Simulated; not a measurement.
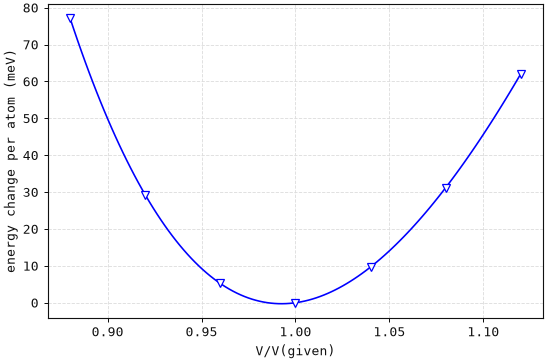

The plot gives the computed energy change per atom against V/V(given) for Bi, space group Im-3m (No. 229).

Structure:
```
CELL_PARAMETERS angstrom
-2.01178 2.01178 2.01178
2.01178 -2.01178 2.01178
2.01178 2.01178 -2.01178
ATOMIC_POSITIONS crystal
Bi 0.00000 0.00000 0.00000
```

Computed with an electronic-structure code: plane-wave DFT, scalar-relativistic PAW made under PBE with cores redone for the functional, no dispersion; the given relaxed cell is scaled uniformly, energy at zero smearing counts from the unscaled cell, pressure at the given Fermi-Dirac smearing is positive in compression. Level: RPBE, no spin polarisation.

- wave cutoff: 420 eV
- smearing width: 0.1 eV
- k mesh: 12×12×12

V(given) is 32.57 Å³/atom.

From this curve and the settings, what does the calculation give for the pressure at the same points?

The pressure falls from 7.71 GPa at V/V(given) 0.88 to −4.22 GPa at 1.12, and changes sign near 0.99.

| V/V(given) | pressure (GPa) |
| --- | --- |
| 0.88 | 7.71 |
| 0.92 | 4.39 |
| 0.96 | 1.79 |
| 1.00 | −0.27 |
| 1.04 | −1.90 |
| 1.08 | −3.19 |
| 1.12 | −4.22 |

Run times: 7 timed runs behind this (RPBE equation of state) needed 1 to 1.8 s of wall time each (median 1.5 s), on 2 threads (processor not recorded). The program was a development build.
